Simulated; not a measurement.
Run report: AlGaN2, GW calculation

- system: AlGaN2 (P3m1, 4 atoms in the cell)
- method: G0W0 on PBE, plane waves, PAW, no spin polarisation

The structure was built on a prototype by a generator; it need not be a known phase. The geometry comes from this level: r2SCAN. It belongs to a series of runs on one base structure; here: starting point. Figures and captions count atoms from 1; the log counts them from 0 in places.

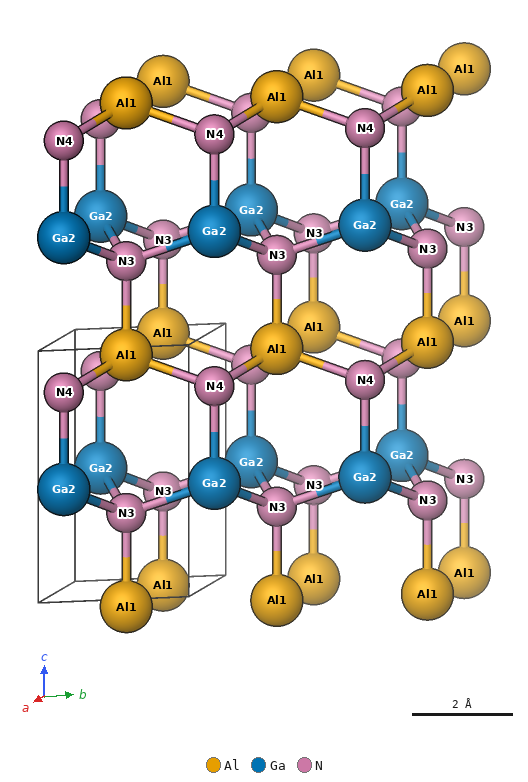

Fig. 1: The structure (ball-and-stick view of the cell of the calculation, repeated 2 × 3 × 2, seen slightly off an axis; atoms are numbered from 1 in the order of the input). An atom can appear more than once, as a periodic image. Near neighbours in the periodic cell (some may lie outside the picture): Al has 4 N at 1.89 to 1.90 Å; Ga has 4 N at 1.93 to 1.96 Å; N has 1 Al at 1.89 Å and 3 Ga at 1.93 Å; N has 3 Al at 1.90 Å and 1 Ga at 1.96 Å.

## Input
```yaml
crystal:
  lattice:
    - [3.1434252272, 0.0, 0.0]
    - [-1.5717126136, 2.7222861016, 0.0]
    - [0.0, 0.0, 5.092978013]
  atoms:
    - { symbol: Al, position: [0.3333333333, 0.6666666667, -0.0027286699] }
    - { symbol: Ga, position: [0.6666666667, 0.3333333333, 0.4992736222] }
    - { symbol: "N", position: [0.3333333333, 0.6666666667, 0.3690348424] }
    - { symbol: "N", position: [0.6666666667, 0.3333333333, 0.8844202054] }
kpoints:
  mp_grid: { grid: [6, 6, 4] }
hamiltonian:
  xc: pbe
scf:
  occupations: { method: fixed }
gw:
  n_empty_bands: 238
  ecut_chi: 180
  qp_bands: [v2, c2]
  qp_kpoints: band_edges
  screening: { model: contour_deformation }
```

## Log
```
Engine: dft, x86_64-unknown-linux-gnu
Pseudopotentials: kind: paw
Pseudopotential: Al, paw, valence charge 3, recommended cutoff 420 eV (normal), Al.paw
Pseudopotential: Ga, paw, valence charge 13, recommended cutoff 420 eV (normal), Ga.paw
Pseudopotential: N, paw, valence charge 5, recommended cutoff 420 eV (normal), N.paw
Functional definition: PBE
  parameter kappa = 0.804
  parameter beta = 0.06672455060314922
  exchange = pbe_x(kappa = kappa, mu = beta*pi^2/3)
  correlation = pbe_c(beta = beta)
Crystal: 4 atoms, lattice volume = 43.582 Å³
Basis set: ecut = 420 eV, 845 PW (Γ)
Bands: 17, of which v1, the nominal top of the filled ones, is band 13 counted from 1 (12 counted from 0)
Symmetry: 6 space group operations
Space group: P3m1 (ITA 156), of the structure as read, at distance tolerance 3.5e-5 Å
k-points: 24 of 144 (time reversal used)
Non-local potential: Al, projectors of the file, l = 0: 2, l = 1: 2, l = 2: 1
Non-local potential: Ga, projectors of the file, l = 0: 2, l = 1: 2, l = 2: 3, l = 3: 1
Non-local potential: N, projectors of the file, l = 0: 2, l = 1: 2, l = 2: 1
PAW form: soft (Blöchl's): semilocal exchange-correlation on the pseudo side does not see the compensation charge
PAW one-centre angular grid: Al, 110 points (default); XC on 64 Gauss nodes
PAW one-centre angular grid: Ga, 590 points (default); XC on 64 Gauss nodes
PAW one-centre angular grid: N, 110 points (default); XC on 64 Gauss nodes
Initial density: superposition of atomic densities (neutral atoms: chi_scale 0, normalization atom), corrected by the library's trained network
Initial wavefunctions: pseudopotential atomic-orbital guess
Functional: x = pbe(κ = 0.804, μ = 0.2195149727645171), c = pbe(β = 0.06672455060314922)
SCF iter   1: F=—  HF=-5092.112772 eV  |F-HF|=—  |Δ(HF+E_count)|=         —  Δρ=1.84e-3  dr2=3.41e-3  ethr=1.77e-3  ⟨swp⟩=4.5  Hψ=1800  notcnv=0  defer=33
preconditioner: auto → none  [insulator: Δε(μ)=2.909 eV  Ē_g=15.671 eV  n_scr=10 (ndim 8)  ℏωp=28.7 eV  f_vac=0.000  ε∞_Penn≈4.3]
SCF iter   2: F=—  HF=-5092.112507 eV  |F-HF|=—  |Δ(HF+E_count)|=   2.65e-4  Δρ=1.95e-3  dr2=1.54e-3  ethr=1.31e-5  ⟨swp⟩=2.6  Hψ=867  notcnv=0  defer=48
SCF iter   3: F=—  HF=-5092.112203 eV  |F-HF|=—  |Δ(HF+E_count)|=   3.04e-4  Δρ=5.02e-4  dr2=7.64e-5  ethr=5.93e-6  ⟨swp⟩=2.1  Hψ=598  notcnv=0  defer=48
SCF iter   4: F=—  HF=-5092.112252 eV  |F-HF|=—  |Δ(HF+E_count)|=   4.92e-5  Δρ=2.01e-4  dr2=1.07e-5  ethr=2.94e-7  ⟨swp⟩=3.0  Hψ=748  notcnv=0  defer=31
SCF iter   5: F=—  HF=-5092.112260 eV  |F-HF|=—  |Δ(HF+E_count)|=   7.64e-6  Δρ=8.58e-5  dr2=1.21e-6  ethr=4.12e-8  ⟨swp⟩=2.8  Hψ=698  notcnv=0  defer=44
SCF iter   6: F=-5092.112262 eV  HF=-5092.112262 eV  |F-HF|=4.08e-8  |Δ(HF+E_count)|=   2.43e-6  Δρ=1.55e-5  dr2=7.42e-8  ethr=3.85e-10  ⟨swp⟩=3.4  Hψ=1732  notcnv=0
SCF 1 converged in 6 iterations: F = -5092.112262 eV  dr2 = 7.42e-8
  greatest PAW one-centre occupation: 0.995 electrons in one spin orbital (limit 2), on the Ga atom at site 1 (counted from 0), in its partial waves of l = 2
```

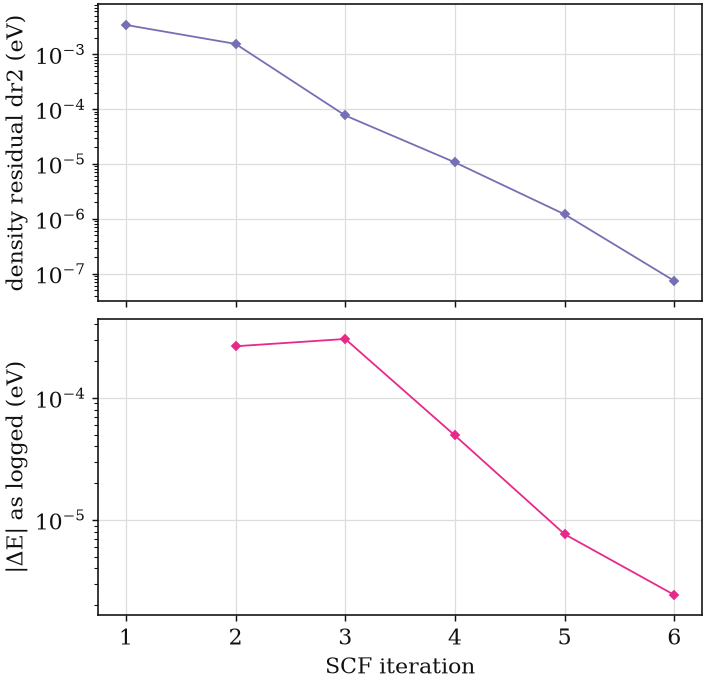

Fig. 2: Convergence of the self-consistent field: density residual dr2 and size of the energy change against the SCF iteration. The residual falls at every step.

```
NSCF: frozen V_eff on 24 k-points, pencils in batches of 32, up to order 68
the band table was solved once the SCF had ended and its energy, with any forces and stress, was formed, with the checks that follow a solve (2118 applications of the Hamiltonian). They found nothing against the state; the energy, forces and stress were not computed again (output.eigenvalues in the input reference)
NSCF: frozen V_eff on 24 k-points
G₀W₀ screening: q 1/24
G₀W₀ screening: q 1/24 (q-point 16)
G₀W₀ screening: q 3/24 (q-point 18)
G₀W₀ screening: q 3/24 (q-point 19)
G₀W₀ screening: q 5/24 (q-point 20)
G₀W₀ screening: q 5/24 (q-point 21)
G₀W₀ screening: q 7/24 (q-point 4)
G₀W₀ screening: q 7/24 (q-point 5)
G₀W₀ screening: q 9/24 (q-point 6)
G₀W₀ screening: q 9/24 (q-point 7)
G₀W₀ screening: q 11/24 (q-point 8)
G₀W₀ screening: q 11/24 (q-point 9)
G₀W₀ screening: q 13/24 (q-point 10)
G₀W₀ screening: q 13/24 (q-point 11)
G₀W₀ screening: q 15/24 (q-point 13)
G₀W₀ screening: q 15/24
G₀W₀ screening: q 17/24
G₀W₀ screening: q 17/24 (q-point 23)
G₀W₀ screening: q 19/24 (q-point 12)
G₀W₀ screening: q 19/24 (q-point 14)
G₀W₀ screening: q 21/24 (q-point 2)
G₀W₀ screening: q 21/24 (q-point 22)
G₀W₀ screening: q 23/24 (q-point 24)
G₀W₀ screening: q 23/24 (q-point 3)
G₀W₀ self-energy: k 1/16
G₀W₀ self-energy: k 2/16
G₀W₀ self-energy: k 3/16
G₀W₀ self-energy: k 4/16
G₀W₀ self-energy: k 5/16
G₀W₀ self-energy: k 6/16
G₀W₀ self-energy: k 7/16
G₀W₀ self-energy: k 8/16
G₀W₀ self-energy: k 9/16
G₀W₀ self-energy: k 10/16
G₀W₀ self-energy: k 11/16
G₀W₀ self-energy: k 12/16
G₀W₀ self-energy: k 13/16
G₀W₀ self-energy: k 14/16
G₀W₀ self-energy: k 15/16
G₀W₀ self-energy: k 16/16
SCF converged after 6 iterations
Free energy (F): -5092.112262 eV
Harris-Foulkes:  -5092.112262 eV  (|F-HF|=4.08e-8)
Internal energy: -5092.112262 eV  (E = F + TS)
E sigma→0 (E₀):  -5092.112262 eV
Fermi energy:    8.577492 eV
--- Per-component energies (eV) ---
  E_band       = 3.128303
  E_kinetic    = 406.995874
  E_local      = -2558.242214  (includes V_loc(G=0)·N_el)
  E_nonlocal   = 529.907997
  E_hartree    = 1163.725994
  E_xc         = -230.804746
  E_vxc        = -242.341910  (∫ρ·V_xc dr)
  E_paw        = -2715.539620  (= ΣΔE_a)
  E_vpaw       = -460.649420  (= ΣTr[D̂ρ^β])
  E_aug_tail   = 0.000144  (compensation charges beyond the density's cutoff)
  E_ewald      = -1688.155691
  E_smearing   = -0.000000  (= −TS)
  E_closure    = -0.000000  (closes the sum)
  Σ components = -5092.112262   (vs F -5092.112262, Δ=0.00e0)
--- Band table (eV; the first three rows and the last of 24) ---
  k-point 0: bands = ["-7.1047", "-5.8253", "-4.6121", "-4.6121", "-4.3384", "-4.3384", "-3.5603", "1.9745", "7.4624", "7.4624", "8.4576", "8.5775", "8.5775", "11.4715", "14.1408", "18.3045", "19.1521"]
  k-point 1: bands = ["-6.9178", "-5.9204", "-4.6122", "-4.6122", "-4.3390", "-4.3390", "-3.9355", "2.8602", "7.1836", "7.5485", "7.5485", "8.4850", "8.4850", "12.5006", "14.2574", "17.9492", "19.1184"]
  k-point 2: bands = ["-6.6158", "-6.1306", "-4.6122", "-4.6122", "-4.3397", "-4.3397", "-4.2671", "4.3659", "5.4880", "7.6565", "7.6565", "8.3705", "8.3705", "13.5100", "14.2463", "17.5924", "18.2177"]
  k-point 23: bands = ["-5.9944", "-5.1248", "-4.5141", "-4.4167", "-4.3628", "-3.7303", "-2.6736", "2.4850", "3.6010", "4.3857", "4.6271", "7.2737", "7.4789", "15.1802", "15.5395", "15.8543", "16.2571"]
--- G₀W₀: contour deformation, 6 samples at zero and on the imaginary axis and 2 off it, 144 q-points, 238 empty bands' worth ---
  eigenvalues of the whole cell's RPA ε∞ on this k-mesh (on a slab, of 1 + 4πα/V) = 4.9162, 4.9162, 4.9553; static W/v taken at q = 0 is 0.202954
  bands read: the sum over 251 bands ends inside a degenerate multiplet in 1 slot, whose members it reads at an even weight; the widest, k=0: bands 251 to 252 (counted from 1) at 1/2 each
  gw.qp_kpoints: band_edges: 16 of 24 stored k-points solved, in 1 pass; an edge of the gap read off the rows below is read off those points alone
    valence top: of the k-points left out ik 5 came nearest to being solved in a further pass, in band 13 (counted from 1, as in the quasiparticle table): it holds the edge there only if its correction is more favourable than any solved in that band by at least 0.621 eV; those differ by 0.287 eV
    conduction bottom: of the k-points left out ik 18 came nearest to being solved in a further pass, in band 14 (counted from 1, as in the quasiparticle table): it holds the edge there only if its correction is more favourable than any solved in that band by at least 2.288 eV; those differ by 0.408 eV
    ik  band        ε_KS         Σx   Σc(E_QP)       V_xc       Z   E_QP_lin       E_QP  E_QP is
     0    12      8.5775   -23.3246     2.9220   -19.5476  0.7773     7.7154     7.7226  root
     0    13      8.5775   -23.3246     2.9220   -19.5476  0.7773     7.7154     7.7226  root
     0    14     11.4715   -10.9191    -3.9361   -15.4095  0.8109    12.0279    12.0258  root
     0    15     14.1408    -8.8790    -4.5396   -14.0844  0.8181    14.8104    14.8066  root
     1    12      8.4850   -23.3449     2.9487   -19.5319  0.7770     7.6133     7.6208  root
     1    13      8.4850   -23.3449     2.9487   -19.5319  0.7770     7.6133     7.6208  root
     1    14     12.5006   -11.3611    -4.0281   -15.9924  0.8042    13.1065    13.1038  root
     1    15     14.2574    -8.9537    -4.5607   -14.1938  0.8138    14.9409    14.9367  root
     2    12      8.3705   -23.4070     2.9746   -19.5600  0.7768     7.4904     7.4981  root
     2    13      8.3705   -23.4070     2.9746   -19.5600  0.7768     7.4904     7.4981  root
     2    14     13.5100   -10.9089    -4.5193   -16.1209  0.8027    14.2068    14.2027  root
     2    15     14.2463    -9.3542    -4.4688   -14.5148  0.8036    14.9426    14.9382  root
     3    12      8.2660   -22.6202     2.9693   -18.7585  0.7759     7.3653     7.3736  root
     3    13      8.3436   -23.0287     2.9837   -19.1602  0.7765     7.4507     7.4587  root
     3    14     12.8705   -11.2472    -4.0918   -15.9726  0.8019    13.5072    13.5041  root
     3    15     15.2528    -9.0244    -4.7362   -14.4959  0.8103    15.9934    15.9882  root
     4    12      7.9818   -22.6037     3.0427   -18.6315  0.7756     7.0430     7.0523  root
     4    13      8.1625   -22.9147     3.0146   -18.9985  0.7762     7.2524     7.2609  root
     4    14     13.4054   -10.8792    -4.2872   -15.8304  0.8002    14.0731    14.0694  root
     4    15     15.3542    -9.1634    -4.7770   -14.6789  0.8060    16.0982    16.0927  root
     6    12      7.8598   -22.3454     3.0578   -18.3444  0.7752     6.9069     6.9166  root
     6    13      8.2031   -23.0144     3.0161   -19.0984  0.7763     7.2947     7.3031  root
     6    14     13.3730   -10.8362    -4.2699   -15.7621  0.8004    14.0327    14.0291  root
     6    15     15.3113    -9.1547    -4.7934   -14.6892  0.8040    16.0580    16.0524  root
     7    12      7.4347   -21.7940     3.1039   -17.7185  0.7738     6.4523     6.4632  root
     7    13      7.9081   -22.6039     3.0989   -18.5668  0.7750     6.9604     6.9699  root
     7    14     14.1181    -8.9599    -4.4860   -14.0280  0.8108    14.7033    14.7002  root
     7    15     14.7977    -8.0366    -4.6413   -13.3093  0.8106    15.4330    15.4291  root
     8    12      7.6158   -22.3013     3.1296   -18.2094  0.7737     6.6431     6.6535  root
     8    13      7.6483   -22.3873     3.1446   -18.2792  0.7742     6.6743     6.6847  root
     8    14     13.4321    -7.7720    -4.3683   -12.6404  0.8207    13.9343    13.9322  root
     8    15     15.0378    -8.2410    -4.5581   -13.3115  0.8129    15.5527    15.5502  root
     9    12      6.9583   -21.5380     3.3497   -17.1209  0.7709     5.8769     5.8910  root
     9    13      7.2420   -22.3475     3.2054   -18.1577  0.7729     6.2461     6.2576  root
     9    14     13.7501    -7.9391    -4.4070   -12.8798  0.8163    14.2863    14.2838  root
     9    15     14.1200    -8.5307    -4.3600   -13.3723  0.8159    14.6036    14.6016  root
    10    12      7.4487   -21.9145     3.1416   -17.7962  0.7732     6.4610     6.4720  root
    10    13      7.6794   -22.4677     3.1431   -18.3627  0.7744     6.7072     6.7175  root
    10    14     13.6854    -9.1575    -4.3518   -14.0531  0.8133    14.2317    14.2292  root
    10    15     14.6025    -7.1479    -4.5397   -12.2116  0.8165    15.1290    15.1265  root
    11    12      6.4857   -20.7698     3.2233   -16.4964  0.7710     5.4208     5.4356  root
    11    13      7.7071   -22.4398     3.1493   -18.3289  0.7742     6.7354     6.7456  root
    11    14     13.8285    -6.7719    -4.3507   -11.5813  0.8249    14.2890    14.2872  root
    11    15     14.4564    -9.2873    -4.3659   -14.1475  0.8131    14.9528    14.9507  root
    12    12      7.0574   -21.5560     3.1823   -17.3634  0.7725     6.0348     6.0472  root
    12    13      7.4363   -22.2345     3.2011   -18.0446  0.7734     6.4363     6.4476  root
    12    14     13.1439    -7.7970    -4.2190   -12.4678  0.8230    13.5973    13.5957  root
    12    15     14.2164    -7.9007    -4.3665   -12.7181  0.8217    14.6690    14.6673  root
    13    12      6.9442   -22.1314     3.3093   -17.7948  0.7713     5.9039     5.9169  root
    13    13      7.1523   -22.2097     3.1679   -18.0300  0.7730     6.1286     6.1406  root
    13    14     13.1268    -7.6498    -4.2638   -12.3965  0.8212    13.6115    13.6096  root
    13    15     13.6865    -8.4486    -4.2304   -13.0874  0.8226    14.0963    14.0950  root
    19    12      7.0817   -21.7889     3.3229   -17.4605  0.7701     6.0638     6.0762  root
    19    13      7.3166   -21.9494     3.0621   -17.9014  0.7744     6.3196     6.3307  root
    19    14     14.0865    -8.0952    -4.4466   -13.1015  0.8146    14.6490    14.6463  root
    19    15     14.6341    -8.6151    -4.4283   -13.5516  0.8125    15.1447    15.1423  root
    21    12      5.9213   -21.6244     3.7010   -16.8385  0.7614     4.8183     4.8365  root
    21    13      5.9608   -21.3544     3.5557   -16.6565  0.7659     4.7994     4.8187  root
    21    14     13.5876    -6.0668    -4.2084   -10.5683  0.8294    13.8815    13.8808  root
    21    15     16.8756   -11.3478    -5.6213   -18.0620  0.7772    17.9851    17.9684  root
    23    12      7.2737   -22.0723     3.3636   -17.7250  0.7694     6.2783     6.2900  root
    23    13      7.4789   -21.9430     2.9788   -17.9970  0.7755     6.5014     6.5118  root
    23    14     15.1802    -9.0213    -4.7970   -14.5191  0.8157    15.8856    15.8809  root
    23    15     15.5395    -7.0143    -4.7317   -12.2935  0.8017    16.0903    16.0869  root
```

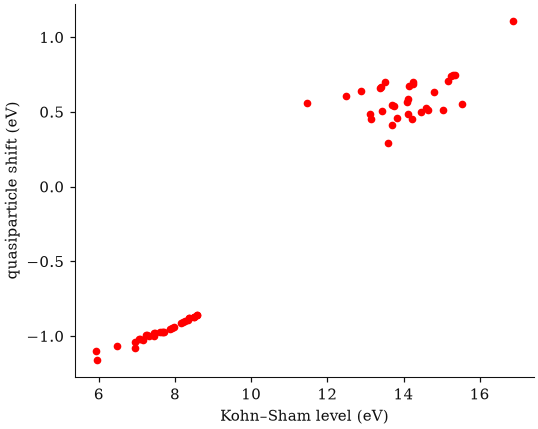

Fig. 3: Quasiparticle corrections (linearised) against the Kohn–Sham levels, for the bands and k-points computed. On this mesh the gap goes from 2.89 to 4.30 eV.

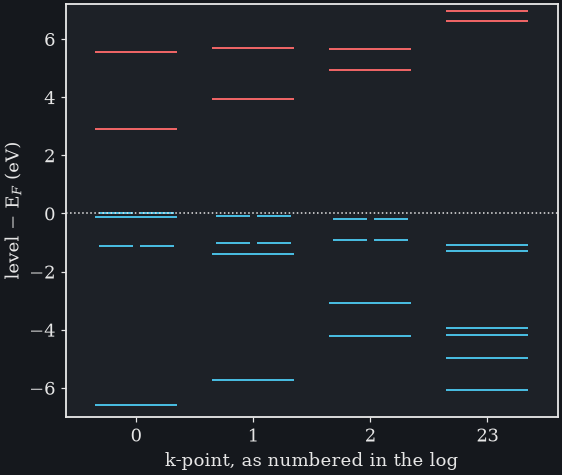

Fig. 4: Kohn–Sham levels near the Fermi level (dotted) at the few k-points that the log prints; levels within 0.02 eV of each other stand side by side. Among these points the highest filled and lowest empty levels are 2.89 eV apart, which is the gap on the mesh.

## Summary

| quantity | value |
| --- | --- |
| outcome | converged |
| space group (tolerance 0.01 Å) | P3m1 (156) |
| electrons treated | 26 |
| free energy | −5092.1123 eV |
| Fermi energy | 8.577 eV |
| gap on the k-point mesh | 2.89 eV |
| quasiparticle gap on the mesh | 4.30 eV |
| hardware | 1 × NVIDIA H100 80GB HBM3, 2 threads of AMD EPYC (Zen 3), 1656 GiB of memory available, shared host |
| wall time | 34 s (CPU time 42 s) |
| peak memory | 1.6 GiB |

## Notes

The GW levels are not extrapolated in basis or mesh.
